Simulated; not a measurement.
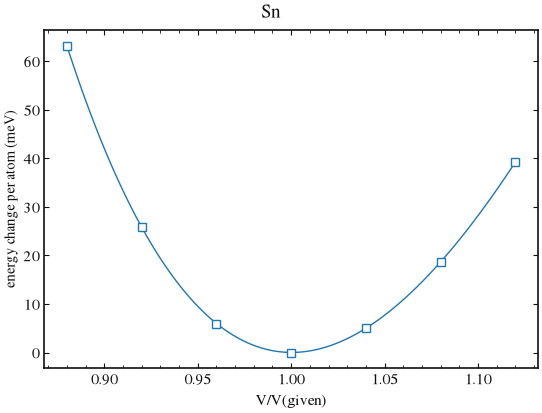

Plotted: energy change per atom against V/V(given) for Sn, space group P6_3/mmc (No. 194).

Cell as given: a = 3.493 Å, b = 3.493 Å, c = 5.802 Å, α = 90.00°, β = 90.00°, γ = 120.00°; 2 atoms.

Computed with an electronic-structure code: plane-wave DFT, scalar-relativistic PAW made under PBE with cores redone for the functional, no dispersion; the given relaxed cell is scaled uniformly, energy at zero smearing counts from the unscaled cell, pressure at the given Fermi-Dirac smearing is positive in compression. Level: BLYP, no spin polarisation.

wave cutoff 420 eV; smearing width 0.1 eV; k mesh 12×12×6.

V(given) is 30.66 Å³/atom.

Give the values behind the plot as a table.

| V/V(given) | energy change per atom (meV) |
| --- | --- |
| 0.88 | 63.19 |
| 0.92 | 25.87 |
| 0.96 | 5.98 |
| 1.00 | 0.00 |
| 1.04 | 5.02 |
| 1.08 | 18.70 |
| 1.12 | 39.25 |

Time and hardware: 7 timed runs behind this (BLYP equation of state; inputs of 2 atoms) needed 1.9 to 3.1 s of wall time each (median 2.2 s), on 2 threads of Arm Neoverse V1. The hosts were shared, so the times are rough. The program was a development build.
